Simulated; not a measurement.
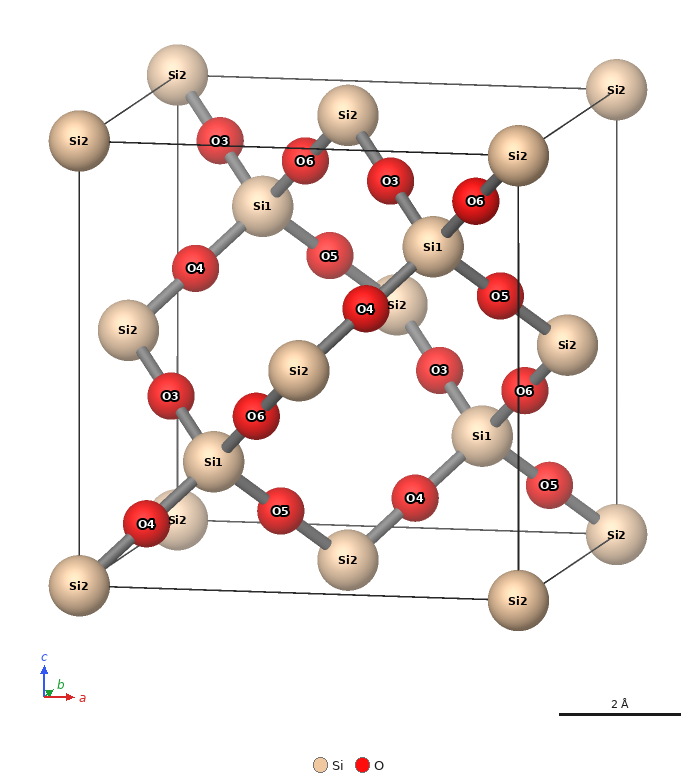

Figure 1. The structure as given in the input (ball-and-stick view of the cell 4 times as large as that of the calculation, set on its symmetry axes, seen slightly off an axis; atoms are numbered from 1 in the order of the input). Near neighbours in the crystal (not all of them lie inside the picture): Si has 4 O at 1.62 Å; O has 2 Si at 1.62 Å.

Run report: SiO2, single-point calculation

- system: SiO2 (Fd-3m, 6 atoms in the cell)
- method: DFT, PBE, plane waves, PAW

The structure was made by a generator, so it may or may not be a known phase.

## Input
```yaml
crystal:
  lattice:
    - [0.0, 3.7300469099, 3.7300469099]
    - [3.7300469099, 0.0, 3.7300469099]
    - [3.7300469099, 3.7300469099, 0.0]
  atoms:
    - { symbol: SIx, position: [0.25, 0.25, 0.25] }
    - { symbol: Si, position: [0.0, 0.0, 0.0] }
    - { symbol: O, position: [0.625, 0.125, 0.125] }
    - { symbol: O, position: [0.125, 0.125, 0.125] }
    - { symbol: O, position: [0.125, 0.125, 0.625] }
    - { symbol: O, position: [0.125, 0.625, 0.125] }
basis:
  ecutwfc: 420
kpoints:
  mp_grid: { grid: [6, 6, 6] }
hamiltonian:
  xc: pbe
scf:
  occupations: { method: gaussian, width: 0.02 }
  max_iter: 80
output:
  forces: true
  eigenvalues: true
  stress: true
```

Hardware: 1 thread of Intel Xeon (Sapphire Rapids), 192 GiB of memory available, shared host.

Run as:
```bash
dft run input.yaml --threads 1 --pin off --max-ram 2560MiB --backend cpu --events-out ev --progress --plain --runs-dir out
```

## Output
```
Error: YAML parse error: error: line 7 column 17: `SIx` is not an element symbol (H … Og, case-exact)
 --> <input>:7:17
  |
5 |     - [3.7300469099, 3.7300469099, 0.0]
6 |   atoms:
7 |     - { symbol: SIx, position: [0.25, 0.25, 0.25] }
  |                 ^ `SIx` is not an element symbol (H … Og, case-exact)
8 |     - { symbol: Si, position: [0.0, 0.0, 0.0] }
9 |     - { symbol: O, position: [0.625, 0.125, 0.125] }
  |
```

## Outcome

| quantity | value |
| --- | --- |
| outcome | refused by the program |
| space group (tolerance 0.01 Å) | Fd-3m (227) |

## What went wrong

A setting was made wrong on purpose: an unknown element (`crystal.atoms[0].symbol`). The program refused the input: “YAML parse error: error: line 7 column 17: `SIx` is not an element symbol (H … Og, case-exact) --> <input>:7:17 | 5 | - [3.7300469099, 3.7300469099, 0.0] 6 | atoms: 7 | - { symbol: SIx, position: [0.25, 0.25, 0.25] } | ^ `SIx` is not an element symbol (H … Og, case-exact) 8 | - { symbol: Si, position: [0.0, 0.0, 0.0] …”

Run time: the run behind this (6 atoms in its input) lasted 0.03 s of wall time on one thread of Intel Xeon Platinum 8488C (Sapphire Rapids). The machine was shared with other jobs. The program was a development build.
